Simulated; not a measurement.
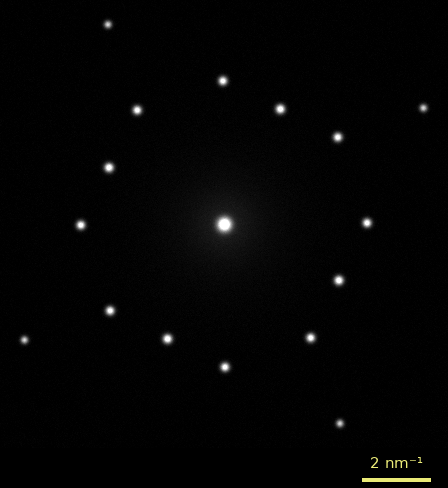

Computed electron diffraction pattern, 200 kV, single scattering only, B = 0.3 Å².

Phase: Ti, space group Pm-3n (No. 223), a = 5.25 Å. Structure: the input geometry of an electronic-structure calculation (not necessarily at equilibrium); the starting structure was generated, so it need not be a known form of this composition.

```tsv
atom	site	symmetry	x	y	z
Ti	2a	m-3.	0.0000	0.0000	0.0000
Ti	6c	-4m.2	0.2500	0.0000	0.5000
```

Measure the pattern against the scale bar and name the zone.

The spots form a square net with both shortest vectors at d = 5.25 Å, 90.0° apart. They index as 1 0 0 (itself extinct) and 0 1 0 (itself extinct), so the zone axis is [001] (or an equivalent direction of <001>).

Which reflections of this zone are missing, and why?

A screw axis and a glide plane both extinguish reflections such as 0 1 0, 1 0 0, 0 3 0; reflections such as 1 4 0, 4 -1 0 are allowed by the space group but vanish because the atoms sit on special positions; reflections such as 1 -1 0, 1 1 0, 2 -2 0 are allowed by the space group alone, but for these atoms absent or too weak to see. In a thicker crystal double diffraction can put intensity into those places emptied by glide planes or screw axes that lie on the net of the visible spots, but never into those emptied by centring.

List the strongest reflections.

Strongest reflections with d > 1.61 Å, one of each family (|F|² from tabulated Gaussian fits of the electron scattering factors, times a small damping for the curvature of the Ewald sphere):

| hkl | d (Å) | I (strongest = 100) |
| --- | --- | --- |
| 2 0 0 | 2.625 | 100 |
| 2 1 0 | 2.348 | 80 |

Cost: the run behind this (8 atoms in its input) took 2.5 s of wall time on 4 threads of Arm Neoverse V1, with a peak memory of 0.53 GiB. The command was `dft run input.yaml --threads 4 --pin off --max-ram 8192MiB --backend cpu --events-out ev --progress --plain --runs-dir out`. The host was shared, so the time is rough. The program was a development build.
